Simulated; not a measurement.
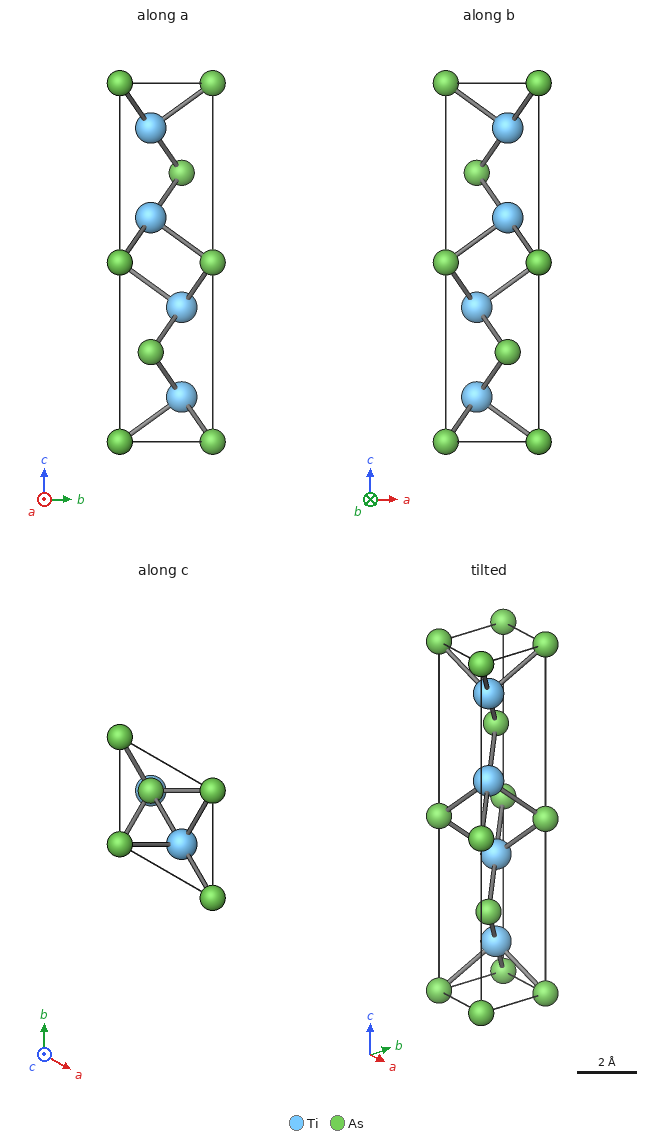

View along the a axis, along the b axis, along the c axis and slightly off an axis, drawn as a ball-and-stick model. The conventional unit cell is outlined; an atom on or near a face, edge or corner is repeated at each equivalent position.

Lattice parameters: a = 3.6834 Å, b = 3.6834 Å, c = 12.3199 Å, α = 90.000°, β = 90.000°, γ = 120.000°.

### From the views, write a CIF with its space group and independent sites.

```cif
data_structure
_symmetry_space_group_name_H-M 'P 63/m m c'
_symmetry_Int_Tables_number 194
_cell_length_a 3.6834
_cell_length_b 3.6834
_cell_length_c 12.3199
_cell_angle_alpha 90.000
_cell_angle_beta 90.000
_cell_angle_gamma 120.000
_cell_volume 144.75
loop_
_atom_site_label
_atom_site_type_symbol
_atom_site_symmetry_multiplicity
_atom_site_Wyckoff_symbol
_atom_site_fract_x
_atom_site_fract_y
_atom_site_fract_z
_atom_site_occupancy
Ti1 Ti 4 f 0.3333 0.6667 0.1250 1
As1 As 2 a 0.0000 0.0000 0.0000 1
As2 As 2 d 0.6667 0.3333 0.2500 1
```

The structure is a generated cell, made by putting these elements into a known structure type (the compound may or may not exist in this form); no relaxation was done. It was the input of a calculation with the program.

At this level of theory the cell isn't at rest (force components up to 0.8 eV/Å), so its distances can differ from those at equilibrium, the more so the softer the solid.

Run time: the run behind this (8 atoms in its input) took 1.8 min of wall time on one thread (processor not recorded). The program was a development build.
